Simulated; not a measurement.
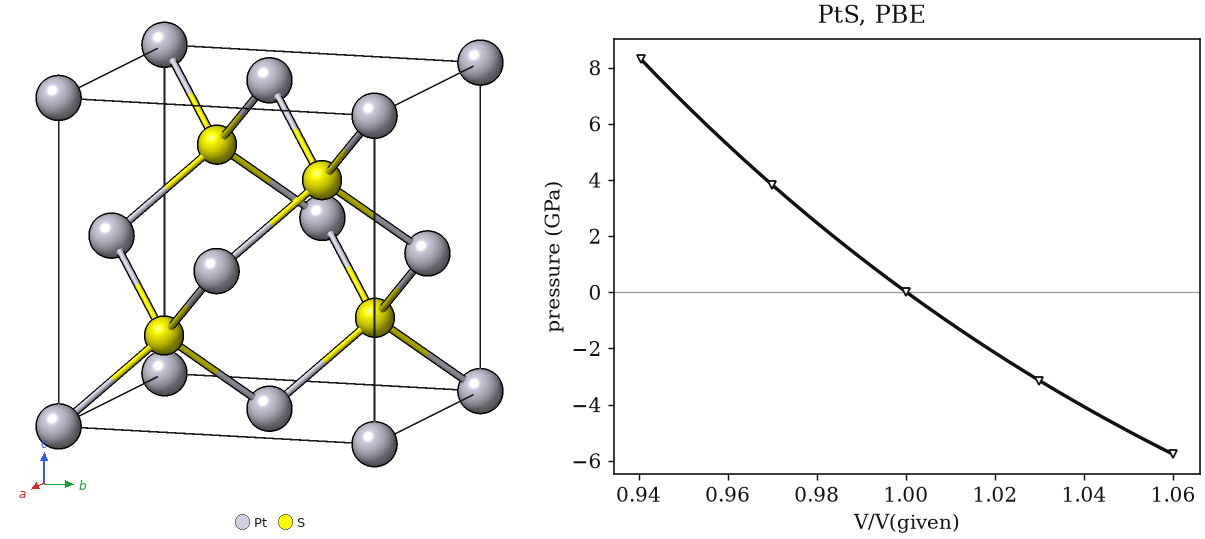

The picture above shows the pressure against V/V(given) for PtS, space group F-43m (No. 216) (cell built by us, not taken from a database). The conventional cell is drawn beside the plot.

Cell as given: a = 3.829 Å, b = 3.829 Å, c = 3.829 Å, α = 60.00°, β = 60.00°, γ = 60.00°; 2 atoms.

Calculation: periodic Kohn-Sham DFT of a crystal at fixed atoms, scaled to the stated factor times the given cell; pressure positive in compression. Level: PBE.

```json
{"setting": "method", "value": "frozen-core PAW"}
{"setting": "relativity", "value": "scalar"}
{"setting": "k mesh", "value": "12×12×12"}
{"setting": "occupations", "value": "Fermi–Dirac"}
{"setting": "smearing width", "value": "0.03 eV"}
{"setting": "wave cutoff", "value": "420 eV"}
{"setting": "PAW set", "value": "soft_2"}
```

V(given) is 19.85 Å³/atom.

The numbers behind the figure:

```json
{"V/V(given)": "0.941", "pressure (GPa)": "8.3"}
{"V/V(given)": "0.970", "pressure (GPa)": "3.8"}
{"V/V(given)": "1.000", "pressure (GPa)": "0.0"}
{"V/V(given)": "1.030", "pressure (GPa)": "-3.1"}
{"V/V(given)": "1.060", "pressure (GPa)": "-5.8"}
```

Caveats: no spin-orbit coupling on heavy atoms.

Time and hardware: 5 timed runs behind this (inputs of 2 atoms) took 4.2 to 23 s of wall time each (median 5.2 s), on one thread (processor not recorded). The program was a development build.
